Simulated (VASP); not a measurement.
# BN: gap against volume and shear, part 2 of 4

Aim: follow the gap and pressure of BN through compression, expansion and shear. All runs use LDA. Left out of this account: 1 further run (self-consistent run: a reference on another mesh). The start is a cell from a database of measured crystal structures.

VASP 6.6.1; LDA; plane waves and PAW (B, N).

So far, least gap on mesh and path (eV): step 2 (bands, cell as listed) 4.04; step 3 (cell volume +4.0 %) 4.00.

### 4. Bands, volume times 1.08

The cell is expanded evenly, with fractional positions held.

Input file INCAR:

```
SYSTEM = BN
PREC = Accurate
ENCUT = 520
EDIFF = 1E-06
NELM = 100
ISMEAR = -1
SIGMA = 0.05
LREAL = .FALSE.
ALGO = Normal
GGA = CA
NBANDS = 22
LORBIT = 11
LWAVE = .FALSE.
LCHARG = .FALSE.
KPAR = 4
```

Input file POSCAR:

```
BN
1.0
    2.5690576024      0.0000000000      0.0000000000
   -1.2845288012      2.2248691475      0.0000000000
    0.0000000000      0.0000000000      6.8342950656
B N
2 2
Direct
    0.3333333333      0.6666666667      0.2500000000
    0.6666666667      0.3333333333      0.7500000000
    0.3333333333      0.6666666667      0.7500000000
    0.6666666667      0.3333333333      0.2500000000
```

Input file KPOINTS:

```
Automatic mesh
0
Gamma
11 11 4
0 0 0
```

Input file KPOINTS_OPT:

```
Line mode
16
Line-mode
Reciprocal
  0.00000000   0.00000000   0.00000000 GAMMA
  0.50000000   0.00000000   0.00000000 M

  0.50000000   0.00000000   0.00000000 M
  0.33333333   0.33333333   0.00000000 K

  0.33333333   0.33333333   0.00000000 K
  0.00000000   0.00000000   0.00000000 GAMMA

  0.00000000   0.00000000   0.00000000 GAMMA
  0.00000000   0.00000000   0.50000000 A

  0.00000000   0.00000000   0.50000000 A
  0.50000000   0.00000000   0.50000000 L

  0.50000000   0.00000000   0.50000000 L
  0.33333333   0.33333333   0.50000000 H

  0.33333333   0.33333333   0.50000000 H
  0.00000000   0.00000000   0.50000000 A

  0.50000000   0.00000000   0.50000000 L
  0.50000000   0.00000000   0.00000000 M

  0.33333333   0.33333333   0.00000000 K
  0.33333333   0.33333333   0.50000000 H
```

Potentials, in the order of the species: B and N (LDA family, release 64).

Launch:

```console
$ mpirun -np 4 vasp_std
```

Log:

```text
[... set-up lines as in an earlier step ...]
 entering main loop
       N       E                     dE             d eps       ncg     rms          rms(c)
DAV:   1     0.368805938557E+02    0.36881E+02   -0.73620E+03  2112   0.663E+02
DAV:   2    -0.393274596045E+02   -0.76208E+02   -0.70659E+02  2676   0.170E+02
DAV:   3    -0.417943635894E+02   -0.24669E+01   -0.24491E+01  2708   0.268E+01
DAV:   4    -0.418041676005E+02   -0.98040E-02   -0.98035E-02  2272   0.195E+00
DAV:   5    -0.418042290527E+02   -0.61452E-04   -0.61452E-04  2720   0.130E-01    0.104E+01
DAV:   6    -0.387302907201E+02    0.30739E+01   -0.27879E+00  2244   0.127E+01    0.445E+00
DAV:   7    -0.384588128863E+02    0.27148E+00   -0.30170E-01  2584   0.335E+00    0.287E+00
DAV:   8    -0.383519461042E+02    0.10687E+00   -0.18480E-01  2494   0.239E+00    0.435E-01
DAV:   9    -0.383481637183E+02    0.37824E-02   -0.80358E-03  2364   0.611E-01    0.182E-01
DAV:  10    -0.383481550491E+02    0.86693E-05   -0.76976E-04  2494   0.155E-01    0.274E-02
DAV:  11    -0.383481432954E+02    0.11754E-04   -0.26325E-05  2458   0.343E-02    0.154E-02
DAV:  12    -0.383481467822E+02   -0.34867E-05   -0.37407E-06  2456   0.995E-03    0.155E-03
DAV:  13    -0.383481468105E+02   -0.28353E-07   -0.43240E-08  1272   0.129E-03
   1 F= -.38348147E+02 E0= -.38348147E+02  d E =-.607599E-10
 Start KPOINTS_OPT (optional k-point list driver)
k-point batch [1-48\144]
       N       E                     dE             ncg
DAV:   1    -0.458697206885E+03   -0.26267E+05     2120
DAV:   2    -0.388273040643E+04   -0.34240E+04     2748
DAV:   3    -0.399346064929E+04   -0.11073E+03     2668
DAV:   4    -0.399381982330E+04   -0.35917E+00     2302
DAV:   5    -0.399382134308E+04   -0.15198E-02     2626
DAV:   6    -0.399382135349E+04   -0.10414E-04     2450
DAV:   7    -0.399382135357E+04   -0.78254E-07     2232
[...]
k-point batch [97-144\144]
       N       E                     dE             ncg
DAV:   1    -0.583910152531E+03   -0.33498E+05     2112
DAV:   2    -0.395802036839E+04   -0.33741E+04     2656
DAV:   3    -0.406742367502E+04   -0.10940E+03     2688
DAV:   4    -0.406777368441E+04   -0.35001E+00     2224
DAV:   5    -0.406777510250E+04   -0.14181E-02     2644
DAV:   6    -0.406777511124E+04   -0.87453E-05     2426
DAV:   7    -0.406777511130E+04   -0.56867E-07     2154
```

Run time: 10 s. Hardware: 4 MPI ranks of Intel Xeon 6975P-C (Granite Rapids), shared host; peak memory 0.65 GiB.

Parts of OUTCAR (step 4):

```text
  LATTYP: Found a hexagonal cell.
 ALAT       =     2.5690576024
 C/A-ratio  =     2.6602342661

 Found     48 irreducible k-points:

   dimension x,y,z NGX =    20 NGY =   20 NGZ =   54
   dimension x,y,z NGXF=    40 NGYF=   40 NGZF=  108

   ENCUT  =  520.0 eV  38.22 Ry    6.18 a.u.   4.78  4.78 12.71*2*pi/ulx,y,z

   NELECT =      16.0000    total number of electrons

 E-fermi :   2.6616

 k-point     1 :       0.0000    0.0000    0.0000
  band No.  band energies     occupation
    ...
      4      -2.2674      2.00000
      5       0.1697      2.00000
      6       0.1697      2.00000
      7       0.2019      2.00000
      8       0.2019      2.00000
      9       6.3507      0.00000
     10      11.0421      0.00000
     11      12.4011      0.00000
     12      12.4011      0.00000
     13      12.5099      0.00000
    ...

 k-point     2 :       0.0909   -0.0000    0.0000
  band No.  band energies     occupation
    ...
      4      -2.0799      2.00000
      5      -0.4562      2.00000
      6      -0.4300      2.00000
      7      -0.1144      2.00000
      8      -0.0778      2.00000
      9       6.6381      0.00000
     10      10.9421      0.00000
     11      12.1301      0.00000
     12      12.3893      0.00000
     13      13.0235      0.00000
    ...

  Total       -7.1518014     -7.1518014     -0.3014888      0.0000000      0.0000000     -0.0000000
  in kB     -293.3283149   -293.3283149    -12.3654461      0.0000000      0.0000000     -0.0000000
  external PRESSURE =    -199.6740253 kB  Pullay stress =       0.0000000 kB

  energy-cutoff  :      520.00
  volume of cell :       39.06
      direct lattice vectors                 reciprocal lattice vectors
     2.569057602  0.000000000  0.000000000     0.389247792  0.224732318  0.000000000
    -1.284528801  2.224869148  0.000000000     0.000000000  0.449464635  0.000000000
     0.000000000  0.000000000  6.834295066     0.000000000  0.000000000  0.146320870

 POSITION                                       TOTAL-FORCE (eV/Angst)
 -----------------------------------------------------------------------------------
     -0.00000      1.48325      1.70857        -0.000000      0.000000      0.000000
      1.28453      0.74162      5.12572         0.000000      0.000000      0.000000
     -0.00000      1.48325      5.12572        -0.000000      0.000000      0.000000
      1.28453      0.74162      1.70857        -0.000000     -0.000000      0.000000
 -----------------------------------------------------------------------------------
    total drift:                               -0.000000      0.000000     -0.000000

  FREE ENERGIE OF THE ION-ELECTRON SYSTEM (eV)
  ---------------------------------------------------
  free  energy   TOTEN  =       -38.3481468105 eV

  energy  without entropy=      -38.3481468105  energy(sigma->0) =      -38.34814681

 total charge
# of ion       s       p       d       tot
------------------------------------------
    1        0.707   1.334   0.000   2.042
    2        0.707   1.334   0.000   2.042
    3        1.202   2.701   0.000   3.903
    4        1.202   2.701   0.000   3.903
--------------------------------------------------
tot          3.819   8.072   0.000  11.891

[... 3 parts as in an earlier step ...]

[... 7 further parts left out ...]
```

Numbers from this step:

| Property | Result |
| --- | --- |
| free energy (TOTEN) | -38.35 eV |
| Fermi energy | 2.662 eV |
| pressure | -19.97 GPa |
| least gap on mesh and path | 3.958 eV |
| least direct gap on mesh and path | 4.316 eV |

The electronic bands at the labelled points (eV, zero at the valence-band top; v1 is the highest filled band, c1 the lowest empty one):

```
    point     v4     v3     v2     v1    c1    c2     c3     c4
        Γ  -1.46  -1.46  -1.43  -1.43  4.72  9.41  10.77  10.77
        M  -4.08  -4.02  -1.38  -0.45  3.96  5.21   8.72   9.11
        K  -7.00  -7.00  -0.11  -0.11  4.47  4.47  10.20  12.31
        Γ  -1.46  -1.46  -1.43  -1.43  4.72  9.41  10.77  10.77
        A  -1.44  -1.44  -1.44  -1.44  6.90  6.90  10.82  10.82
        L  -4.05  -4.05  -0.90  -0.90  4.39  4.39   9.07   9.07
        H  -7.00  -7.00  -0.04  -0.04  4.28  4.28  11.32  11.32
        A  -1.44  -1.44  -1.44  -1.44  6.90  6.90  10.82  10.82
jump to L  -4.05  -4.05  -0.90  -0.90  4.39  4.39   9.07   9.07
        M  -4.08  -4.02  -1.38  -0.45  3.96  5.21   8.72   9.11
jump to K  -7.00  -7.00  -0.11  -0.11  4.47  4.47  10.20  12.31
        H  -7.00  -7.00  -0.04  -0.04  4.28  4.28  11.32  11.32
```

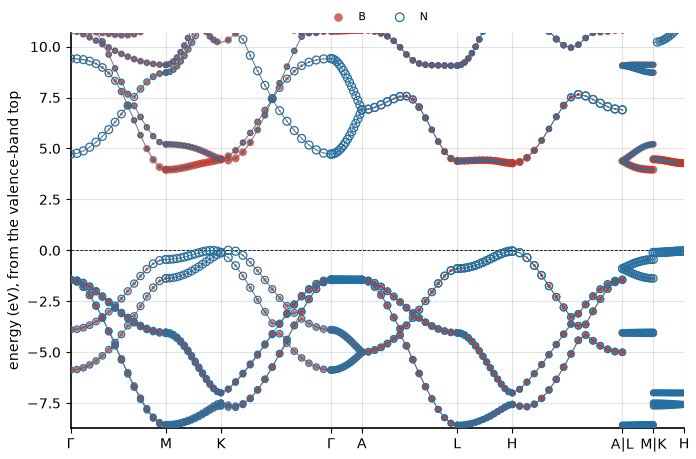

Electronic bands along the path; dots are coloured as in the legend, and their area grows with the weight.

The gap is 3.96 eV, indirect. That is -0.08 eV from the cell as listed. The pressure is -19.97 GPa.

### 5. Bands, sheared, principal strains -2.5, -0.3, +2.9 %

The cell is sheared at fixed volume, which lowers its symmetry.

INCAR is that of step 4.

Input file POSCAR:

```
BN
1.0
    2.4859580000      0.0315870000     -0.0305300000
   -1.2156240000      2.2047630000      0.0106610000
   -0.0812170000     -0.0141430000      6.5543320000
B N
2 2
Direct
    0.3333333333      0.6666666667      0.2500000000
    0.6666666667      0.3333333333      0.7500000000
    0.3333333333      0.6666666667      0.7500000000
    0.6666666667      0.3333333333      0.2500000000
```

KPOINTS is that of step 4.

Input file KPOINTS_OPT:

```
Line mode
16
Line-mode
Reciprocal
  0.00000000   0.50000000   0.00000000 X
  0.00000000   0.00000000   0.00000000 GAMMA

  0.00000000   0.00000000   0.00000000 GAMMA
  0.00000000   0.00000000  -0.50000000 Y

  0.00000000   0.50000000  -0.50000000 L
  0.00000000   0.00000000   0.00000000 GAMMA

  0.00000000   0.00000000   0.00000000 GAMMA
 -0.50000000   0.00000000   0.50000000 Z

 -0.50000000   0.50000000   0.50000000 N
  0.00000000   0.00000000   0.00000000 GAMMA

  0.00000000   0.00000000   0.00000000 GAMMA
 -0.50000000   0.00000000   0.00000000 M

 -0.50000000   0.50000000   0.00000000 R
  0.00000000   0.00000000   0.00000000 GAMMA
```

Launch:

```console
$ mpirun -np 4 vasp_std
```

Log:

```text
[... set-up lines as in an earlier step ...]
 entering main loop
       N       E                     dE             d eps       ncg     rms          rms(c)
DAV:   1     0.378325474061E+02    0.37833E+02   -0.74714E+03 10724   0.671E+02
DAV:   2    -0.398148964334E+02   -0.77647E+02   -0.72324E+02 13702   0.173E+02
DAV:   3    -0.422411156887E+02   -0.24262E+01   -0.24096E+01 13570   0.267E+01
DAV:   4    -0.422500232893E+02   -0.89076E-02   -0.89072E-02 11734   0.188E+00
DAV:   5    -0.422500727457E+02   -0.49456E-04   -0.49456E-04 13500   0.119E-01    0.108E+01
DAV:   6    -0.389108311894E+02    0.33392E+01   -0.28534E+00 11460   0.130E+01    0.467E+00
DAV:   7    -0.385866937915E+02    0.32414E+00   -0.34726E-01 13176   0.364E+00    0.297E+00
DAV:   8    -0.384758568449E+02    0.11084E+00   -0.18245E-01 12978   0.244E+00    0.409E-01
DAV:   9    -0.384725017368E+02    0.33551E-02   -0.79702E-03 12066   0.614E-01    0.197E-01
DAV:  10    -0.384724533422E+02    0.48395E-04   -0.70130E-04 12776   0.152E-01    0.284E-02
DAV:  11    -0.384724444674E+02    0.88748E-05   -0.32614E-05 12298   0.386E-02    0.173E-02
DAV:  12    -0.384724470635E+02   -0.25961E-05   -0.26169E-06 12300   0.106E-02    0.217E-03
DAV:  13    -0.384724470365E+02    0.26946E-07   -0.15505E-07  6468   0.294E-03
   1 F= -.38472447E+02 E0= -.38472447E+02  d E =-.704475E-10
 Start KPOINTS_OPT (optional k-point list driver)
k-point batch [1-112\112]
       N       E                     dE             ncg
DAV:   1     0.339384258072E+04   -0.35154E+05     4928
DAV:   2    -0.533822778993E+04   -0.87321E+04     6432
DAV:   3    -0.561002922100E+04   -0.27180E+03     6182
DAV:   4    -0.561072942470E+04   -0.70020E+00     5608
DAV:   5    -0.561073186239E+04   -0.24377E-02     6092
DAV:   6    -0.561073187729E+04   -0.14899E-04     5778
DAV:   7    -0.561073187740E+04   -0.11161E-06     4938
```

Run time: 21 s. Hardware: 4 MPI ranks; peak memory 1.3 GiB.

From OUTCAR (step 5):

```text
   k-points           NKPTS =    243   k-points in BZ     NKDIM =    243   number of bands    NBANDS=     22

   ENCUT  =  520.0 eV  38.22 Ry    6.18 a.u.   4.62  4.68 12.19*2*pi/ulx,y,z

   NELECT =      16.0000    total number of electrons

 E-fermi :   3.2290

 k-point     1 :       0.0000    0.0000    0.0000
  band No.  band energies     occupation
    ...
      4      -1.7473      2.00000
      5       0.7013      2.00000
      6       0.7487      2.00000
      7       0.8657      2.00000
      8       0.9092      2.00000
      9       7.1728      0.00000
     10      12.2518      0.00000
     11      12.7663      0.00000
     12      13.0577      0.00000
     13      13.3990      0.00000
    ...

  Total       -0.6360320     -5.6372870     -0.1027192     -2.0314437      0.0394873      0.0406187
  in kB      -28.1735286   -249.7079820     -4.5500260    -89.9843692      1.7491185      1.7992349
  external PRESSURE =     -94.1438455 kB  Pullay stress =       0.0000000 kB

 POSITION                                       TOTAL-FORCE (eV/Angst)
 -----------------------------------------------------------------------------------
     -0.00207      1.47684      1.63551        -0.303644      0.309532      0.003782
      1.19118      0.74537      4.89895         0.303644     -0.309532     -0.003782
     -0.04268      1.46976      4.91268        -0.308886      0.316594      0.002802
      1.23179      0.75244      1.62178         0.308886     -0.316594     -0.002802
 -----------------------------------------------------------------------------------
    total drift:                               -0.000000      0.000000     -0.000000

  FREE ENERGIE OF THE ION-ELECTRON SYSTEM (eV)
  ---------------------------------------------------
  free  energy   TOTEN  =       -38.4724470365 eV

  energy  without entropy=      -38.4724470364  energy(sigma->0) =      -38.47244704

[... 15 further parts left out ...]
```

The path and its labels are those of the sheared lattice, so a letter need not mean the same point as in the unstrained cell.

Numbers from this step:

```yaml
irreducible_k_points: 243
symmetry_operations: 2
free_energy_toten: -38.47 eV
fermi_energy: 3.229 eV
pressure: -9.414 GPa
least_gap_on_mesh_and_path: 3.840 eV
least_direct_gap_on_mesh_and_path: 4.388 eV
valence_top_at_k: 0.3636, 0.3636, 0.25
conduction_bottom_at_k: 0, 0.5, 0
least_direct_gap_at_k: -0.5, 0.5, 0
```

The electronic bands at the labelled points (eV, zero at the valence-band top; v1 is the highest filled band, c1 the lowest empty one):

```csv
point,v4,v3,v2,v1,c1,c2,c3,c4
X,-3.86,-3.79,-1.76,-0.57,3.84,5.52,9.60,10.28
Γ,-1.50,-1.45,-1.33,-1.29,4.98,10.05,10.57,10.86
Y,-1.47,-1.47,-1.31,-1.31,7.42,7.42,10.77,10.77
jump to L,-3.83,-3.83,-1.15,-1.14,4.39,4.42,10.20,10.20
Γ,-1.50,-1.45,-1.33,-1.29,4.98,10.05,10.57,10.86
Z,-4.06,-4.06,-1.04,-0.95,4.34,4.58,9.73,9.74
jump to N,-4.48,-4.48,-0.78,-0.70,4.43,4.64,8.90,8.91
Γ,-1.50,-1.45,-1.33,-1.29,4.98,10.05,10.57,10.86
M,-4.10,-4.02,-1.59,-0.45,3.95,5.49,9.31,9.75
jump to R,-4.52,-4.43,-1.30,-0.25,4.14,5.44,8.68,8.86
Γ,-1.50,-1.45,-1.33,-1.29,4.98,10.05,10.57,10.86
```

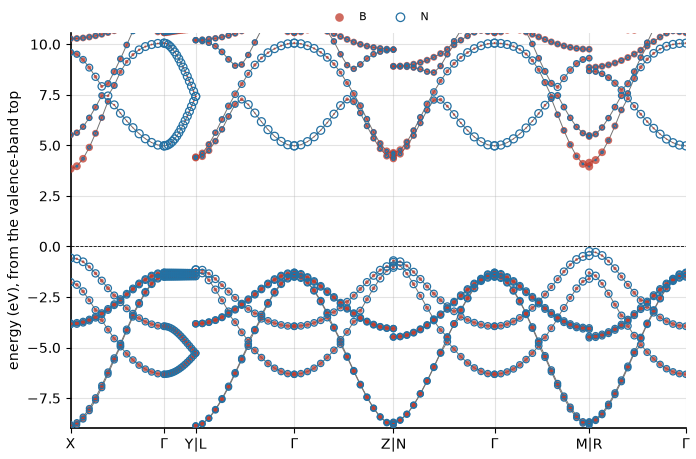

Electronic bands along the path; dots are coloured as in the legend, and their area grows with the weight.

Force by atom:

```csv
atom,x (eV/Å),y (eV/Å),z (eV/Å),size
B1,-0.304,0.310,0.004,0.434
B2,0.304,-0.310,-0.004,0.434
N3,-0.309,0.317,0.003,0.442
N4,0.309,-0.317,-0.003,0.442
```

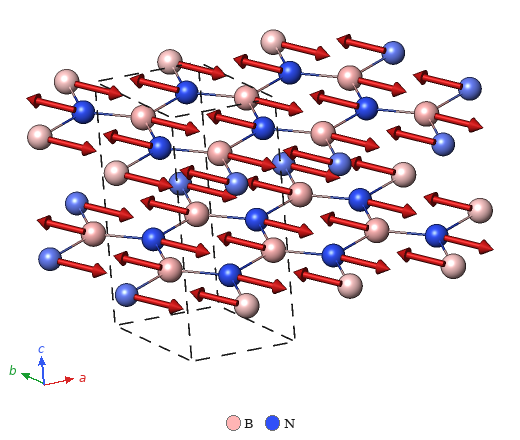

Force as arrows, the longest 0.442 eV/Å. 3×2×1 cells are drawn. Some periodic images of atoms are drawn too.

The gap is 3.84 eV, indirect. The path differs from that of the listed cell and a band edge lies off the zone's corner points, so the two gaps may rest on unlike samples; on the common mesh the gap moves by -0.20 eV. The pressure is -9.41 GPa, and the symmetry operations fall from 24 to 2.

(Part 2 of 4 ends here.)

[Lines on the potential files, build, host, timing and source positions are cut from VASP's logs without a mark.]

[Logs are printed without paths, hosts, clocks, repeated set-up lines and the standing remarks that a program may print on its own settings, such as how far it seeks lower states.]

[Hosts, paths, dates, database ids (printed as entryN), source tags and the programs' standing remarks are cut or masked in the printed files.]

[A measured line is paired with the nearest computed mode of its activity, which favours agreement.]

[In band tables of VASP the shares of atoms and orbitals are scaled to a sum of 1 inside the atoms' spheres.]
